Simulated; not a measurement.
Consider ZrS.

Input file:

```
crystal:
  lattice:
    - [3.4863279718, 0.0, 0.0]
    - [-1.7431639859, 3.0192485895, 0.0]
    - [0.0, 0.0, 4.8135212145]
  atoms:
    - { symbol: Zr, position: [0.0, 0.0, 0.0] }
    - { symbol: S, position: [0.0, 0.0, 0.5] }
basis:
  ecutwfc: 420
kpoints:
  mp_grid: { grid: [18, 18, 12] }
hamiltonian:
  xc: pbe
scf:
  occupations: { method: gaussian, width: 0.1 }
output:
  forces: true
  stress: true
  eigenvalues: true
  write_density: true
  write_potential: true
  elf: true
  volumetric_format: npy
relax:
  adjacent_minimum: "off"
  f_tol: 0.01
  max_steps: 80
  cell: { stress_tol: 0.05 }
```

Command:

```sh
dft run input.yaml --threads 1 --pin off --max-ram 2560MiB --backend cpu --events-out ev --progress --plain --runs-dir out
```

Below, planes, directions and counts refer to the conventional cell (a = 3.53 Å, b = 3.53 Å, c = 4.80 Å, α = 90.00°, β = 90.00°, γ = 120.00°).

The fields are those of the run's last geometry, not of the input's.

Space group P6/mmm; a structure generated by program, which may or may not match a known phase.

The calculation used DFT PBE, scalar-relativistic, plane waves, PAW.

**What can the converged valence pseudo-density and electron localisation function tell about the bonding?**

Zr–S (2.40 Å): ρ at the midpoint is about 0.57 e/Å³; the ELF peaks at about 0.85 in the valence shell of S, 0.8 Å from its nucleus, and is about 0.35 at the midpoint.

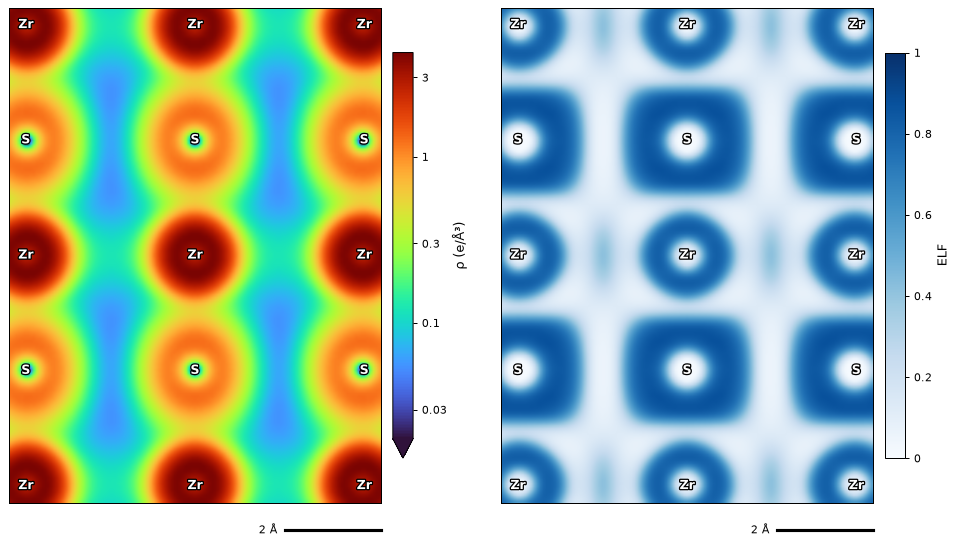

Computed valence pseudo-density and electron localisation function on the (010) plane of the conventional cell, in this order. 

The PBE cell relaxation behind this (2 atoms in its input) needed 52 s (wall time) on one thread of Arm Neoverse V2, with a peak memory of 0.46 GiB. The host was shared, and the program was a development build.
